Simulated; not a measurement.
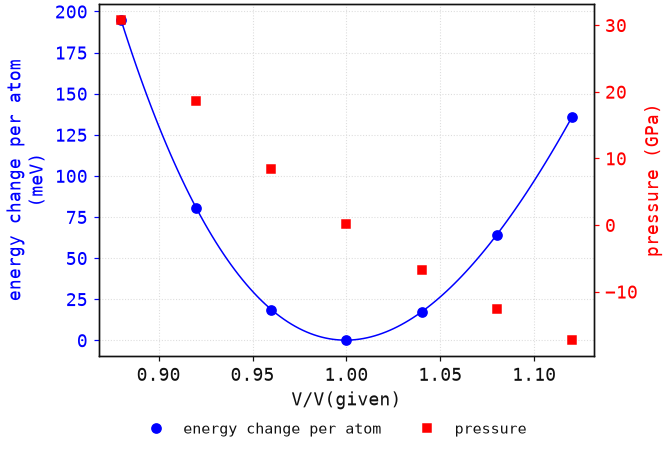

Figure. Energy change per atom and pressure against V/V(given) for Ta, space group Fm-3m (No. 225).

V(given) is 18.83 Å³/atom.

A third-order Birch–Murnaghan fit gives V0 = 18.82 Å³/atom, B0 = 190 GPa and B′ = 3.7. The energy change per atom is 195 meV at V/V(given) 0.88 and 135 meV at 1.12; the lowest computed point is at V/V(given) 1.00 (0 meV), and no other minimum shows. The pressure falls from 30.75 GPa at V/V(given) 0.88 to −17.30 GPa at 1.12, and changes sign near 1.00.

How it was computed, with an electronic-structure code: plane-wave DFT, scalar-relativistic PAW made under PBE with cores redone for the functional, no dispersion; the given relaxed cell is scaled uniformly, energy at zero smearing counts from the unscaled cell, pressure at the given Fermi-Dirac smearing is positive in compression. Level: PBE, no spin polarisation.

```tsv
setting	value
wave cutoff	420 eV
smearing width	0.1 eV
k mesh	14×14×14
```

Cell as given: a = 2.986 Å, b = 2.986 Å, c = 2.986 Å, α = 60.00°, β = 60.00°, γ = 60.00°; 1 atom.

Time and hardware: 7 timed runs behind this (PBE equation of state) took 1.7 to 3.3 s of wall time each (median 2.2 s), on one thread of Intel Xeon Platinum 8259CL (Skylake/Cascade Lake). The hosts were shared, so the times are rough. The program was a development build.
